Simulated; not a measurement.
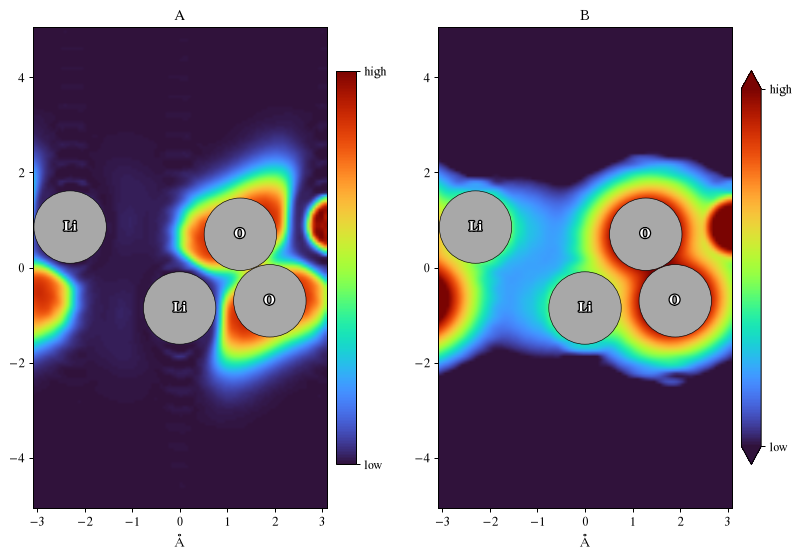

LiO: 2 fields on the (11̄0) plane of the calculation cell, a cut from vacuum to vacuum, with unlabelled colour scales. Grey discs cover the atomic cores.

A structure generated by program, which may or may not match a known phase.

These are results of DFT PBE, scalar-relativistic, plane waves, PAW, not measurements.

Question: Which field does each panel show? The fields are: electron localisation function and valence pseudo-density.

Answer: Panel A: electron localisation function. Panel B: valence pseudo-density. From the grid: Li–O (1.91 Å): ρ is about 0.41 e/Å³ halfway; the ELF peaks at about 0.85 in the valence shell of O, 0.6 Å from its nucleus, and falls to about 0.05 next to Li: an ionic contact with no shared pair. Li–O (2.01 Å): the density is about 0.32 e/Å³ at the midpoint; the ELF peaks at about 0.80 in the valence shell of O, 0.6 Å from its nucleus, and is about 0.35 at the midpoint; a largely ionic contact.

Run time: the PBE single point behind this (8 atoms in its input) took 29 s on 4 threads of Intel Xeon 6975P-C (Granite Rapids), with a peak memory of 1.1 GiB. The host was shared with other jobs. The program was a development build.
